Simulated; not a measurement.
## Density-of-states calculation of CaFe2P2 (part 2 of 2)

The same run, continued: CaFe2P2 (5 atoms in the cell); DFT PBE, spin-orbit coupling, plane waves, PAW; cutoff 420 eV, 10×10×10 k-mesh, Gaussian smearing of 0.05 eV.

Geometry of the input (Å; fractional positions):
```
-1.9135  1.9135  4.9574
1.9135  -1.9135  4.9574
1.9135  1.9135  -4.9574
Ca 0.0000  0.0000  0.0000
Fe 0.7500  0.2500  0.5000
Fe 0.2500  0.7500  0.5000
P  0.3593  0.3593  0.0000
P  0.6407  0.6407  0.0000
```

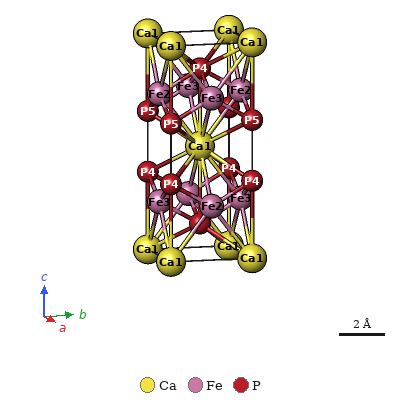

*The input geometry (ball-and-stick view of the cell 2 times as large as that of the calculation, set on its symmetry axes, seen slightly off an axis; atoms are numbered from 1 in the order of the input). An atom can appear more than once, as a periodic image.*

**Output, continued**
```
SCF iter   1: F=—  HF=-12293.639607 eV  |F-HF|=—  |Δ(HF+E_count)|=         —  Δρ=1.10e-1  dr2=2.52e0  dr2_m=2.02e0  ethr=3.10e-3  |M|=2.77e0 ∫|m|=3.21e0 μB  |m|>n=0.0e0 m-floor=0.0e0 τ_xc=0.0e0 mc-row=0.0e0  β_m=0.30  ⟨swp⟩=9.3  Hψ=35379  notcnv=0  defer=31
preconditioner: auto → Kerker (q_TF=auto, 2.581 Å⁻¹)  [metal: Δε(μ)=0.004 eV  Ē_g=9.591 eV  σ=0.050 eV  W_gap=0.05  n_scr=24 (ndim 8)  ℏωp=25.4 eV  f_vac=0.000  D(μ)=5.78/eV (n_scr^D=76)]
spin=Noncollinear: Kerker preconditioning applied to the charge; magnetization (m_x, m_y, m_z) channels mix plain (no charge-response kernel on spin).
SCF iter   2: F=—  HF=-12293.476294 eV  |F-HF|=—  |Δ(HF+E_count)|=   1.63e-1  Δρ=9.24e-2  dr2=1.27e0  dr2_m=1.42e0  ethr=3.10e-3  |M|=2.54e0 ∫|m|=3.02e0 μB  |m|>n=0.0e0 m-floor=0.0e0 τ_xc=8.7e-4 mc-row=0.0e0  β_m=0.30  ⟨swp⟩=2.0  Hψ=8194  notcnv=0  defer=537
SCF iter   3: F=—  HF=-12293.238324 eV  |F-HF|=—  |Δ(HF+E_count)|=   2.38e-1  Δρ=8.21e-2  dr2=4.77e-1  dr2_m=1.12e0  ethr=2.45e-3  |M|=2.26e0 ∫|m|=2.75e0 μB  |m|>n=0.0e0 m-floor=0.0e0 τ_xc=1.4e-3 mc-row=0.0e0  β_m=0.30  ⟨swp⟩=2.7  Hψ=10339  notcnv=0  defer=537
SCF iter   4: F=—  HF=-12293.290110 eV  |F-HF|=—  |Δ(HF+E_count)|=   5.18e-2  Δρ=7.74e-2  dr2=5.25e-2  dr2_m=9.98e-1  ethr=9.17e-4  |M|=1.97e0 ∫|m|=2.48e0 μB  |m|>n=0.0e0 m-floor=0.0e0 τ_xc=1.7e-3 mc-row=0.0e0  β_m=0.30  ⟨swp⟩=2.8  Hψ=9974  notcnv=0  defer=519
SCF iter   5: F=—  HF=-12293.384713 eV  |F-HF|=—  |Δ(HF+E_count)|=   9.46e-2  Δρ=8.29e-2  dr2=3.23e-2  dr2_m=1.14e0  ethr=1.01e-4  |M|=1.53e0 ∫|m|=2.08e0 μB  |m|>n=0.0e0 m-floor=0.0e0 τ_xc=1.9e-3 mc-row=0.0e0  β_m=0.30  ⟨swp⟩=2.3  Hψ=10853  notcnv=0  defer=515
SCF iter   6: F=—  HF=-12293.494859 eV  |F-HF|=—  |Δ(HF+E_count)|=   1.10e-1  Δρ=8.56e-2  dr2=5.51e-3  dr2_m=1.22e0  ethr=6.21e-5  |M|=1.13e0 ∫|m|=1.70e0 μB  |m|>n=0.0e0 m-floor=0.0e0 τ_xc=1.8e-3 mc-row=0.0e0  β_m=0.30  ⟨swp⟩=2.2  Hψ=9245  notcnv=0  defer=514
SCF iter   7: F=—  HF=-12293.603906 eV  |F-HF|=—  |Δ(HF+E_count)|=   1.09e-1  Δρ=7.77e-2  dr2=8.96e-4  dr2_m=1.00e0  ethr=1.06e-5  |M|=9.03e-1 ∫|m|=1.44e0 μB  |m|>n=0.0e0 m-floor=0.0e0 τ_xc=1.6e-3 mc-row=0.0e0  β_m=0.30  ⟨swp⟩=2.2  Hψ=12033  notcnv=0  defer=511
SCF iter   8: F=—  HF=-12293.695000 eV  |F-HF|=—  |Δ(HF+E_count)|=   9.11e-2  Δρ=6.98e-2  dr2=2.93e-3  dr2_m=8.11e-1  ethr=1.72e-6  |M|=7.21e-1 ∫|m|=1.20e0 μB  |m|>n=0.0e0 m-floor=0.0e0 τ_xc=1.4e-3 mc-row=0.0e0  β_m=0.30  ⟨swp⟩=3.0  Hψ=13494  notcnv=0  defer=507
SCF iter   9: F=—  HF=-12293.766001 eV  |F-HF|=—  |Δ(HF+E_count)|=   7.10e-2  Δρ=6.03e-2  dr2=4.37e-3  dr2_m=6.04e-1  ethr=1.72e-6  |M|=5.96e-1 ∫|m|=1.02e0 μB  |m|>n=0.0e0 m-floor=0.0e0 τ_xc=1.1e-3 mc-row=0.0e0  β_m=0.30  ⟨swp⟩=2.8  Hψ=12571  notcnv=0  defer=516
SCF iter  10: F=—  HF=-12293.822093 eV  |F-HF|=—  |Δ(HF+E_count)|=   5.61e-2  Δρ=5.31e-2  dr2=2.14e-2  dr2_m=4.69e-1  ethr=1.72e-6  |M|=4.61e-1 ∫|m|=8.56e-1 μB  |m|>n=0.0e0 m-floor=0.0e0 τ_xc=8.8e-4 mc-row=0.0e0  β_m=0.30  ⟨swp⟩=3.0  Hψ=13014  notcnv=0  defer=506
SCF iter  11: F=—  HF=-12293.860379 eV  |F-HF|=—  |Δ(HF+E_count)|=   3.83e-2  Δρ=4.49e-2  dr2=1.62e-2  dr2_m=3.36e-1  ethr=1.72e-6  |M|=3.79e-1 ∫|m|=7.29e-1 μB  |m|>n=0.0e0 m-floor=0.0e0 τ_xc=6.8e-4 mc-row=0.0e0  β_m=0.30  ⟨swp⟩=2.7  Hψ=12433  notcnv=0  defer=499
SCF iter  12: F=—  HF=-12293.886669 eV  |F-HF|=—  |Δ(HF+E_count)|=   2.63e-2  Δρ=3.68e-2  dr2=7.78e-4  dr2_m=2.25e-1  ethr=1.72e-6  |M|=3.37e-1 ∫|m|=6.34e-1 μB  |m|>n=0.0e0 m-floor=0.0e0 τ_xc=5.2e-4 mc-row=0.0e0  β_m=0.30  ⟨swp⟩=3.0  Hψ=13216  notcnv=0  defer=502
SCF iter  13: F=—  HF=-12293.906139 eV  |F-HF|=—  |Δ(HF+E_count)|=   1.95e-2  Δρ=3.09e-2  dr2=6.34e-4  dr2_m=1.59e-1  ethr=1.50e-6  |M|=2.92e-1 ∫|m|=5.43e-1 μB  |m|>n=0.0e0 m-floor=0.0e0 τ_xc=4.1e-4 mc-row=0.0e0  β_m=0.30  ⟨swp⟩=2.2  Hψ=11030  notcnv=0  defer=502
Mixer restart at iter 13: flushing history
spin-set hold released at iteration 13 (site moments contracting): the magnetisation degrees of freedom join the quasi-Newton model from the next iteration; the mixer history was flushed
SCF iter  14: F=—  HF=-12293.920116 eV  |F-HF|=—  |Δ(HF+E_count)|=   1.40e-2  Δρ=2.64e-2  dr2=2.52e-4  dr2_m=1.16e-1  ethr=1.22e-6  |M|=2.46e-1 ∫|m|=4.63e-1 μB  |m|>n=0.0e0 m-floor=0.0e0 τ_xc=3.2e-4 mc-row=0.0e0  β_m=0.38  ⟨swp⟩=2.0  Hψ=11618  notcnv=0  defer=506
SCF iter  15: F=—  HF=-12293.952546 eV  |F-HF|=—  |Δ(HF+E_count)|=   3.24e-2  Δρ=1.17e-2  dr2=5.68e-3  dr2_m=2.28e-2  ethr=4.85e-7  |M|=8.48e-2 ∫|m|=1.91e-1 μB  |m|>n=0.0e0 m-floor=0.0e0 τ_xc=7.7e-5 mc-row=0.0e0  β_m=0.48  ⟨swp⟩=3.7  Hψ=15199  notcnv=0  defer=508
SCF iter  16: F=—  HF=-12293.958989 eV  |F-HF|=—  |Δ(HF+E_count)|=   6.44e-3  Δρ=1.60e-3  dr2=1.11e-3  dr2_m=4.28e-4  ethr=4.85e-7  |M|=3.62e-3 ∫|m|=1.06e-2 μB  |m|>n=0.0e0 m-floor=0.0e0 τ_xc=7.1e-6 mc-row=0.0e0  β_m=0.53  ⟨swp⟩=3.1  Hψ=15366  notcnv=0  defer=529
SCF iter  17: F=—  HF=-12293.959085 eV  |F-HF|=—  |Δ(HF+E_count)|=   9.63e-5  Δρ=7.20e-4  dr2=3.51e-5  dr2_m=8.66e-5  ethr=4.85e-7  |M|=1.71e-3 ∫|m|=1.02e-2 μB  |m|>n=0.0e0 m-floor=0.0e0 τ_xc=2.8e-6 mc-row=0.0e0  β_m=0.77  ⟨swp⟩=2.0  Hψ=10774  notcnv=0  defer=537
SCF iter  18: F=—  HF=-12293.959240 eV  |F-HF|=—  |Δ(HF+E_count)|=   1.54e-4  Δρ=3.12e-4  dr2=1.37e-5  dr2_m=1.62e-5  ethr=6.75e-8  |M|=2.81e-3 ∫|m|=4.97e-3 μB  |m|>n=0.0e0 m-floor=0.0e0 τ_xc=1.7e-7 mc-row=0.0e0  β_m=0.77  ⟨swp⟩=2.0  Hψ=11284  notcnv=0  defer=537
SCF iter  19: F=—  HF=-12293.959245 eV  |F-HF|=—  |Δ(HF+E_count)|=   5.38e-6  Δρ=8.10e-5  dr2=5.59e-6  dr2_m=5.64e-7  ethr=2.64e-8  |M|=5.52e-4 ∫|m|=7.16e-4 μB  |m|>n=0.0e0 m-floor=0.0e0 τ_xc=1.7e-8 mc-row=0.0e0  β_m=0.86  ⟨swp⟩=2.0  Hψ=8346  notcnv=0  defer=537
SCF iter  20: F=—  HF=-12293.959245 eV  |F-HF|=—  |Δ(HF+E_count)|=   1.07e-7  Δρ=1.26e-5  dr2=1.85e-7  dr2_m=7.52e-9  ethr=1.07e-8  |M|=1.11e-5 ∫|m|=1.59e-4 μB  |m|>n=0.0e0 m-floor=0.0e0 τ_xc=5.0e-10 mc-row=0.0e0  β_m=0.84  ⟨swp⟩=2.0  Hψ=7397  notcnv=0  defer=537
SCF iter  21: F=—  HF=-12293.959245 eV  |F-HF|=—  |Δ(HF+E_count)|=   5.74e-9  Δρ=7.19e-6  dr2=3.17e-8  dr2_m=1.77e-9  ethr=1.92e-10  |M|=2.46e-5 ∫|m|=4.84e-5 μB  |m|>n=0.0e0 m-floor=0.0e0 τ_xc=4.9e-11 mc-row=0.0e0  β_m=0.92  ⟨swp⟩=17.9  Hψ=47042  notcnv=0
SCF iter  22: F=—  HF=-12293.959245 eV  |F-HF|=—  |Δ(HF+E_count)|=   3.07e-9  Δρ=2.82e-6  dr2=5.62e-9  dr2_m=7.20e-10  ethr=6.09e-11  |M|=1.91e-5 ∫|m|=2.96e-5 μB  |m|>n=0.0e0 m-floor=0.0e0 τ_xc=1.2e-11 mc-row=0.0e0  β_m=0.96  ⟨swp⟩=7.5  Hψ=34236  notcnv=0
SCF iter  23: F=-12293.959245 eV  HF=-12293.959245 eV  |F-HF|=5.28e-9  |Δ(HF+E_count)|=  4.24e-10  Δρ=2.69e-6  dr2=5.24e-9  dr2_m=4.18e-11  ethr=1.08e-11  |M|=4.51e-6 ∫|m|=8.60e-6 μB  |m|>n=0.0e0 m-floor=0.0e0 τ_xc=1.3e-13 mc-row=0.0e0  ⟨swp⟩=6.0  Hψ=30040  notcnv=0
WARN: the starting moments were not kept: the SCF closed with an absolute magnetisation of 8.5e-6 μB, where they sum to 5 μB in size (2 sites). That is at most 0.1 of that sum. Measured as dr2_m measures the in/out step, that magnetisation stands 3.5e-11 eV from none, at or under the dr2_threshold of 1.0e-7 eV: it is no larger than a step whose dr2_m would equal this threshold. The system may hold no moment; this SCF shows only that its start led to no more than that. To try another start: raise the starting moments (crystal.atoms[].spin, magnetization.per_species, magnetization.initial_magnetization, or on a non-collinear deck that types none of these the spinor_matrix: blocks that start its atoms; where the total moment is fixed, keep their sum and leave initial_magnetization as it is; typed ones take the place of any that the run laid by itself, positive ones on a crystal's lanthanoids without a Hubbard term where scf.initial_density.shell_occupations: [] is typed) or, if the notice of its spin-set hold's release reads "site moments contracting" or "site moments show no strong build", lengthen the hold (scf.mixing.spin_hold: { on: { confirm: 4 } }). Each may lead to a state that holds a moment. A second SCF, from the converged charge density, with the starting moments and any scf.initial_density.shell_occupations laid on it anew, would have followed, and was not run: the deck does not ask for one (magnetization.retry_lost_moments is false, the default). To let it run, set magnetization.retry_lost_moments: true and run the deck again, where that key's refused combinations let it; where memory then withholds it, that run's warning says so.
SCF 1 converged in 23 iterations: F = -12293.959245 eV  dr2 = 5.24e-9
  greatest PAW one-centre occupation: 1.000 electrons in one spin orbital (limit 2), on the Fe atom at site 2 (counted from 0), in its partial waves of l = 0
SCF converged after 23 iterations
Magnetization: |M| = 0.0000 μB,  M = (+0.0000, +0.0000, -0.0000) μB
Absolute magnetization: 0.0000 μB (∫|m|, with the PAW one-centre terms)
  site 0: m = (+0.0000, +0.0000, +0.0000) μB, |m| = 0.0000 μB  (R = 1.26 Å)
  site 1: m = (+0.0000, +0.0000, -0.0000) μB, |m| = 0.0000 μB  (R = 0.91 Å)
  site 2: m = (-0.0000, -0.0000, -0.0000) μB, |m| = 0.0000 μB  (R = 0.91 Å)
  site 3: m = (+0.0000, +0.0000, +0.0000) μB, |m| = 0.0000 μB  (R = 0.91 Å)
  site 4: m = (-0.0000, -0.0000, +0.0000) μB, |m| = 0.0000 μB  (R = 0.91 Å)
Free energy (F): -12293.959245 eV
Harris-Foulkes:  -12293.959245 eV  (|F-HF|=5.28e-9)
Internal energy: -12293.957066 eV  (E = F + TS)
E sigma→0 (E₀):  -12293.958156 eV
Entropy (-TS):   -0.002179 eV (-0.436 meV/atom)
Fermi energy:    13.369184 eV
--- Per-component energies (eV) ---
  E_band       = -607.867421
  E_kinetic    = 1142.961978
  E_local      = -6937.484517  (includes V_loc(G=0)·N_el)
  E_nonlocal   = 558.535124
  E_hartree    = 2954.250030
  E_xc         = -503.736451
  E_vxc        = -606.852240  (∫ρ·V_xc dr)
  E_paw        = -4727.218446  (= ΣΔE_a)
  E_vpaw       = -673.522074  (= ΣTr[D̂ρ^β])
  E_aug_tail   = 0.001739  (compensation charges beyond the density's cutoff)
  E_ewald      = -4781.266523
  E_smearing   = -0.002179  (= −TS)
  E_closure    = 0.000000  (closes the sum)
  Σ components = -12293.959245   (vs F -12293.959245, Δ=0.00e0)
--- Forces (eV/Å), atoms counted from 1 ---
  atom   1  Ca    -0.00000000     0.00000000    -0.00000000
  atom   2  Fe     0.00000000     0.00000000     0.00000000
  atom   3  Fe     0.00000000    -0.00000000     0.00000000
  atom   4  P      0.00000000     0.00000000     0.00239100
  atom   5  P      0.00000000     0.00000000    -0.00239100
  max |Σ_I F_I| component: 3.47e-18 eV/Å
--- Stress (GPa, compression-positive) ---
        0.007604       0.000000       0.000000
        0.000000       0.007604      -0.000000
        0.000000       0.000000       0.017718
  P = ⅓ Tr σ = 0.0110 GPa (0.110 kbar)
--- Band table (eV; the first three rows and the last of 102) ---
  k-point 0: bands = ["-73.3328", "-73.3328", "-73.3112", "-73.3112", "-40.5114", "-40.5114", "-40.4433", "-40.4433", "-39.0779", "-39.0779", "-38.9655", "-38.9655", "-38.8534", "-38.8534", "-38.8420", "-38.8420", "-27.1210", "-27.1210", "-8.4260", "-8.4260", "-8.0536", "-8.0536", "-8.0501", "-8.0501", "0.2529", "0.2529", "3.1488", "3.1488", "6.9819", "6.9819", "9.2556", "9.2556", "9.2596", "9.2596", "9.5182", "9.5182", "10.0620", "10.0620", "10.0728", "10.0728", "10.3986", "10.3986", "12.5455", "12.5455", "12.6535", "12.6535", "12.9341", "12.9341", "13.1410", "13.1410", "13.1813", "13.1813", "13.9322", "13.9322", "14.2172", "14.2172", "15.6892", "15.6892", "15.6986", "15.6986", "17.2455", "17.2455", "17.6710", "17.6710"]
  k-point 1: bands = ["-73.3318", "-73.3318", "-73.3122", "-73.3122", "-40.5082", "-40.5082", "-40.4466", "-40.4466", "-39.0728", "-39.0728", "-38.9712", "-38.9712", "-38.8530", "-38.8530", "-38.8426", "-38.8426", "-27.1196", "-27.1196", "-8.4330", "-8.4330", "-8.0663", "-8.0663", "-8.0516", "-8.0516", "0.4136", "0.4136", "3.1365", "3.1365", "7.1238", "7.1238", "8.9687", "8.9687", "9.2779", "9.2779", "9.6166", "9.6166", "9.7011", "9.7011", "10.1120", "10.1120", "10.5180", "10.5180", "12.4636", "12.4636", "12.6399", "12.6399", "12.7930", "12.7930", "12.9954", "12.9954", "13.0288", "13.0288", "13.9584", "13.9584", "14.0648", "14.0648", "15.1010", "15.1010", "16.2442", "16.2442", "17.4903", "17.4903", "17.7621", "17.7621"]
  k-point 2: bands = ["-73.3291", "-73.3291", "-73.3149", "-73.3149", "-40.5001", "-40.5001", "-40.4555", "-40.4555", "-39.0598", "-39.0597", "-38.9867", "-38.9867", "-38.8512", "-38.8511", "-38.8433", "-38.8433", "-27.1157", "-27.1157", "-8.4512", "-8.4512", "-8.0969", "-8.0969", "-8.0540", "-8.0540", "0.8449", "0.8449", "3.1167", "3.1167", "7.3721", "7.3721", "8.5327", "8.5327", "8.8785", "8.8785", "9.3272", "9.3272", "9.9005", "9.9005", "10.1701", "10.1701", "10.7282", "10.7282", "12.3097", "12.3097", "12.4569", "12.4569", "12.5225", "12.5225", "12.6862", "12.6862", "12.7631", "12.7631", "13.5761", "13.5761", "14.2039", "14.2039", "14.5344", "14.5344", "17.2795", "17.2796", "17.2942", "17.2942", "17.6584", "17.6584"]
  k-point 101: bands = ["-73.3328", "-73.3328", "-73.3112", "-73.3112", "-40.5114", "-40.5114", "-40.4433", "-40.4433", "-39.0779", "-39.0779", "-38.9655", "-38.9655", "-38.8534", "-38.8534", "-38.8421", "-38.8421", "-27.1205", "-27.1205", "-8.4319", "-8.4319", "-8.0637", "-8.0637", "-8.0532", "-8.0532", "1.1437", "1.1437", "1.7235", "1.7235", "7.5639", "7.5639", "9.3756", "9.3756", "9.3795", "9.3795", "9.8143", "9.8143", "9.8158", "9.8158", "9.9670", "9.9670", "10.4246", "10.4246", "11.8099", "11.8099", "12.9754", "12.9754", "13.3132", "13.3133", "13.3637", "13.3637", "13.6560", "13.6560", "13.9332", "13.9332", "14.9790", "14.9790", "15.4082", "15.4082", "16.7000", "16.7000", "16.7094", "16.7094", "17.2369", "17.2369"]
--- Löwdin populations: 5 sites ---
  site symbol       q [e]
     0     Ca      8.4455
     1     Fe     15.8734
     2     Fe     15.8734
     3      P      5.3754
     4      P      5.3754
  spilling = 0.020323 (of n_electrons = 52.000000)
```

**Summary**

- outcome: converged
- space group (tolerance 0.01 Å): I4/mmm (139)
- electrons treated: 52
- free energy: −12293.9592 eV
- Fermi energy: 13.369 eV
- gap on the k-point mesh: none (metallic)
- net moment of the cell: 0.00 μB
- integrated absolute moment: 0.00 μB
- pressure: 0.01 GPa
- largest force (length of the vector): 0.002 eV/Å
- hardware: 4 threads of AMD EPYC (Zen 3), 32 GiB of memory available, shared host
- wall time: 1.9 min (CPU time 7.5 min)
- peak memory: 1.3 GiB

**Remarks**

Warnings of the run: starting moments were lost or changed; the SCF threshold is looser than advised for the printed stress.
